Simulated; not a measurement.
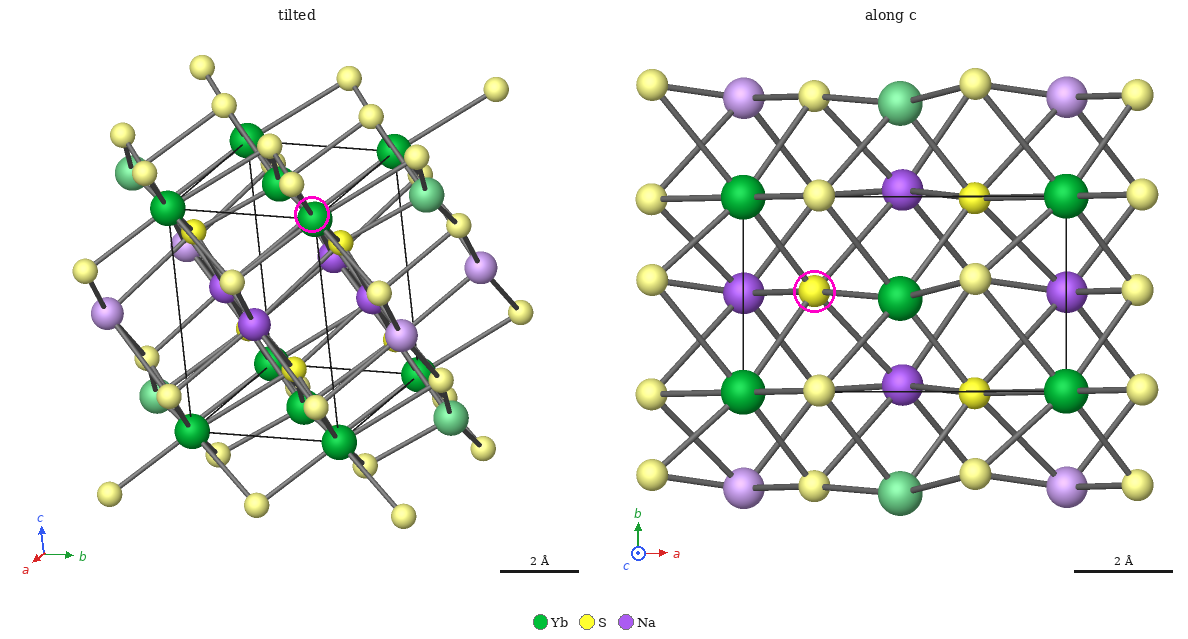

The image is a ball-and-stick drawing of a crystal, viewed slightly off an axis and along the c axis. The parallelepiped is the unit cell. Atoms of adjacent cells appear where they bond to atoms in the box, in fainter colours.

Size of the cell: a = 6.97 Å, b = 4.00 Å, c = 6.90 Å, α = 89.42°, β = 71.91°, γ = 89.64°.

The bonds drawn are Na–S up to 3.52 Å, S–Yb up to 3.33 Å (cut-off distances).

The composition is NaYbS2.

**How many neighbours does Na have, and of what kind?**

Six S in a distorted octahedral arrangement at about 2.7 to 3.2 Å.

**Look at the ringed atom: what is it and what does it bond to?**

It is a sulfur atom, bonded to three Yb and three Na in a distorted octahedral arrangement (about 2.7 to 2.8 Å to Yb, 2.7 to 3.0 Å to Na).

**How far does the bonding extend?**

With all bonds counted the structure is a three-dimensional framework. Leaving out the bonds to Na, what remains is YbS2 layers parallel to (001).

**Which ideal structure underlies this cell?**

It is a distorted form of a rhombohedral (trigonal R) structure, space group R-3m (No. 166) within 0.60 Å: α-NaFeO₂ type.

Shown is a known structure type with the cell strained and the atoms shaken on purpose, as it stood before any relaxation. A calculation with the program used it as input.

At this level of theory the cell isn't at rest (force components up to 1.3 eV/Å), so its distances can differ from those at equilibrium, the more so the softer the solid.

The run behind this (8 atoms in its input) took 3.5 min on one thread (processor not recorded). Launch command: `dft run input.yaml --threads 1 --pin off --max-ram 2560MiB --backend cpu --events-out ev --progress --plain --runs-dir out`. The program was a development build.
